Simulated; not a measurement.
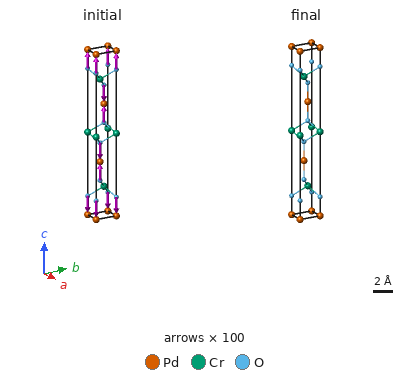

The structure of solid CrPdO₂ (built on the delafossite type) (coarse preliminary run) before (left) and after (right) a relaxation, at one scale. The purple arrows give the displacements (the part carried along by the change of the cell is left out), magnified 100 times.

Style: ball-and-stick. Shown: the conventional cell (3 times the calculation's cell), slightly off an axis. Lengths and directions refer to the drawn axes.

Case: volume 13.117 Å^3/atom.

These are results of DFT PBE+U, scalar-relativistic, plane waves, PAW, not measurements.

The input:
```yaml
crystal:
  lattice:
    - [1.5863971848, 0.9159068416, 6.0183345323]
    - [-1.5863971848, 0.9159068416, 6.0183345323]
    - [0.0, -1.8318136833, 6.0183345322]
  atoms:
    - { symbol: Pd, position: [0.0, 0.0, 0.0], spin: -0.05 }
    - { symbol: Cr, position: [0.5, 0.5, 0.5], spin: 3.01 }
    - { symbol: O, position: [0.1136432478, 0.1136432478, 0.1136432478] }
    - { symbol: O, position: [0.8863567522, 0.8863567522, 0.8863567522] }
basis:
  ecutwfc: 420
  ecutrho_ratio: 4
kpoints:
  mp_grid: { grid: [6, 6, 6] }
hamiltonian:
  xc: pbe
  hubbard:
    sites:
      - { species: Cr, l: d, u_eff: 3.7, starting_ns: start.occupation_matrices }
    ns_hold: { iters: 6 }
scf:
  occupations: { method: gaussian, width: 0.05 }
  lower_state_search: "off"
output:
  forces: true
  stress: true
  eigenvalues: true
  populations: true
magnetization:
  spin_polarized: true
relax:
  f_tol: 0.04
  max_steps: 40
  cell: { stress_tol: 0.4, fix: [volume] }
```

Run as
```bash
dft run input.yaml --threads 2 --pin off --max-ram 2662MiB --backend cpu --events-out ev --progress --plain --runs-dir out
```

Q: Describe what moved and what it gained.

A: After 3 accepted moves (4 points after the start) the energy has fallen by 4.9 meV per atom. The largest force component goes from 0.12 to 0.00045 eV/Å. Pressure: −12.66 GPa at the start and −13.87 GPa at the end. The SCF was repeated once at an unchanged geometry on a basis and grid sized afresh for the cell, which shifted the energy by 0.2 meV per atom at most. The largest moves relative to the cell, 0.018 Å, are those of O3 and O4. O4 goes along +c. Pd and Cr stay in place. The drawn cell changes at constant volume: a = b 3.173 → 3.143 Å (−0.9 %), c 18.055 → 18.398 Å (+1.9 %). Some distances before and after: Pd1–O3 2.052 → 2.073 Å. The space group stays R-3m (No. 166). Cost: 22 s on 2 threads of Arm Neoverse V2, with other jobs on the host, peak memory 0.44 GiB.
